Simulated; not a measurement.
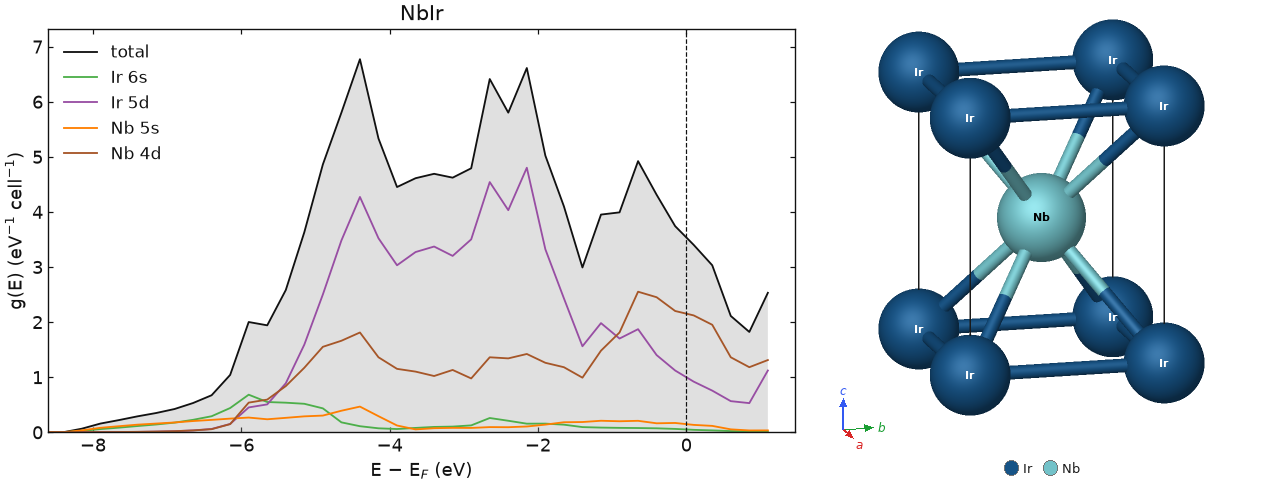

What does this figure show?

Density of states of NbIr, space group P4/mmm (No. 123), 4 atoms in the cell, a structure borrowed from another compound, beside the structure. Method: DFT with PBE, PAW plane waves, no spin polarisation, 8×8×9 k mesh, Fermi-Dirac smearing of 0.022 eV. Energies are counted from the Fermi level. The partial curves are projected on Löwdin-orthogonalised atomic shells.

It is a metal. The density of states at the Fermi level is about 3.6 per eV and cell (mean within 0.25 eV), or 0.89 per atom. By projected weight, the states within 0.3 eV of the Fermi level are Nb 4d (65 %) and Ir 5d (30 %).

The structure was built from a prototype or by substitution, so it need not be a known phase. Spin-orbit coupling is left out, which matters for Ir.

Time and hardware: the run behind this (4 atoms in its input) took 33 s of wall time on one thread (processor not recorded). The program was a development build.
